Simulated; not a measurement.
Cu (Pm-3n, No. 223): the geometry given to an electronic-structure calculation, possibly off equilibrium; the starting structure was generated, so it need not be a known form of this composition.

```
Cu
1.0
     4.61459    0.00000    0.00000
     0.00000    4.61459    0.00000
     0.00000    0.00000    4.61459
Cu
8
Direct
  0.00000 0.00000 0.00000
  0.50000 0.50000 0.50000
  0.25000 0.00000 0.50000
  0.75000 0.00000 0.50000
  0.50000 0.25000 0.00000
  0.50000 0.75000 0.00000
  0.00000 0.50000 0.25000
  0.00000 0.50000 0.75000
```

Q: What will a dark-field STEM-like image along [110] show? The image is simulated as a sum over atoms of Z^1.7, blurred by a 0.55 Å probe (no channelling). The probe carries 15 % of its weight in a tail 2.5 times as wide.

A: The columns repeat on a rectangular net of 2.31 × 3.26 Å (plane group p2mm). All columns are alike (Cu). The shortest distance between visible columns is 0.82 Å in projection. Along the beam the structure repeats every 6.53 Å (by the cell; the image doesn't show it).

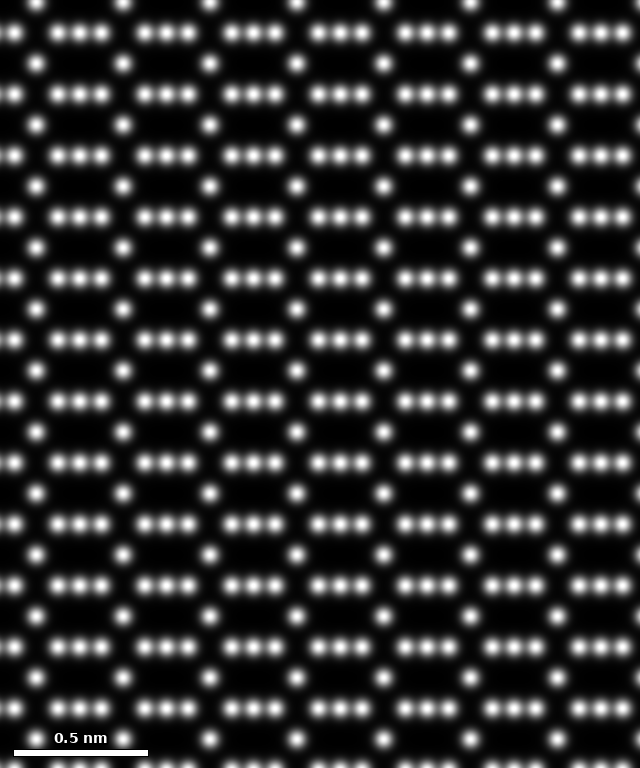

The simulated image.

Timing: the run behind this (8 atoms in its input) needed 7 s (wall time) on 2 threads (processor not recorded). The program was a development build.
